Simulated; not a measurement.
# In5Ga3As8: what the fields show

The calculation's input:

```
crystal:
  lattice:
    - [0.0, 5.9064, 5.9064]
    - [5.9064, 0.0, 5.9064]
    - [5.9064, 5.9064, 0.0]
  atoms:
    - { symbol: In, position: [0.0005041343, -0.0005041343, -0.0005041343] }
    - { symbol: Ga, position: [0.0006497396, -0.0006497396, 0.5006497396] }
    - { symbol: In, position: [0.0005041343, 0.5005041343, -0.0005041343] }
    - { symbol: Ga, position: [0.0, 0.5, 0.5] }
    - { symbol: As, position: [0.1196106196, 0.1196382118, 0.1411129569] }
    - { symbol: As, position: [0.1152212686, 0.1349030803, 0.6152212686] }
    - { symbol: As, position: [0.1346543825, 0.6152212686, 0.1349030803] }
    - { symbol: As, position: [0.1152212686, 0.6346543825, 0.6152212686] }
    - { symbol: In, position: [0.5, 0.0, 0.0] }
    - { symbol: In, position: [0.4994958657, -0.0005041343, 0.5005041343] }
    - { symbol: Ga, position: [0.4993502604, 0.5006497396, -0.0006497396] }
    - { symbol: In, position: [0.4994958657, 0.5005041343, 0.5005041343] }
    - { symbol: As, position: [0.6196382118, 0.1411129569, 0.1196382118] }
    - { symbol: As, position: [0.6411129569, 0.1196382118, 0.6196106196] }
    - { symbol: As, position: [0.6196382118, 0.6196106196, 0.1196382118] }
    - { symbol: As, position: [0.6349030803, 0.6152212686, 0.6346543825] }
scf:
  occupations: { method: gaussian, width: 0.01 }
  n_extra_bands: 12
output:
  eigenvalues: true
  eigenstates: { kpoints: [[0, 0, 0]], e_range: [-2, 2] }
  write_density: true
  write_potential: true
  elf: true
  volumetric_format: npy
hamiltonian:
  xc: hse06
kpoints:
  mp_grid: { grid: [3, 3, 3] }
```

Run with:

```sh
dft run input.yaml --threads 16 --pin off --max-ram 49152MiB --backend cpu --events-out ev --progress --plain --runs-dir out
```

Below, planes, directions and counts refer to the conventional cell (a = 8.35 Å, b = 8.35 Å, c = 11.81 Å, α = 90.00°, β = 90.00°, γ = 90.00°).

Space group I-4m2; a generated structure, not necessarily the stable one.

These are results of DFT HSE06, scalar-relativistic, plane waves, PAW, not measurements.

Core electrons are frozen (PAW), and the valence fields are smoothed inside the atomic spheres.

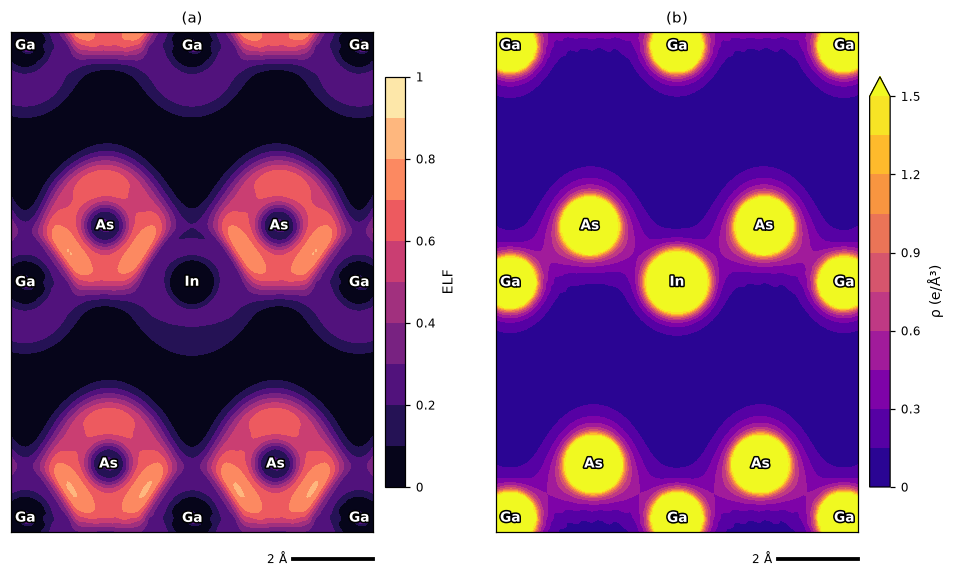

Figure 1. (a) ELF; (b) valence pseudo-density on the (100) plane of the conventional cell.

### Describe what can be read from this map.

- The section cuts through Ga, As and In sites.
- Ga–As (2.45 Å): the density is about 0.5 e/Å³ at the midpoint; the ELF peaks at about 0.80 between the atoms, as expected for localised, covalent bonding.
- In–As (2.60 Å): ρ at the midpoint is about 0.44 e/Å³; the ELF peaks at about 0.75 between the atoms; a covalent bond.
- Between the atoms the lowest density in this plane is 0.01 e/Å³.

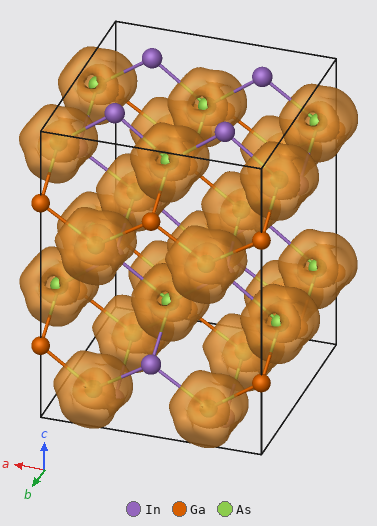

Figure 2. Isosurface of the electron localisation function at 0.6 (orange), seen at an oblique angle. Only the valence region is drawn (cores and ρ < 0.01 e/Å³ removed). Sticks mark near contacts.

### What do the ELF domains correspond to?

At this value the surface marks out 16 regions on As in which the atom's valence shell and bonds are merged, counted in one cell of 32 atoms. Regions shared between cells count once.

### Does the calculation give a band gap?

It is gapped, with a Kohn–Sham gap of 0.62 eV at the computed k-points (the band edges may lie off the mesh, which would make the gap smaller).

The HSE06 single point behind this (16 atoms in its input) took 1.7 min (wall time) on 16 threads of Arm Neoverse V1, with a peak memory of 7.2 GiB. The host was shared with other jobs. The program was a development build.
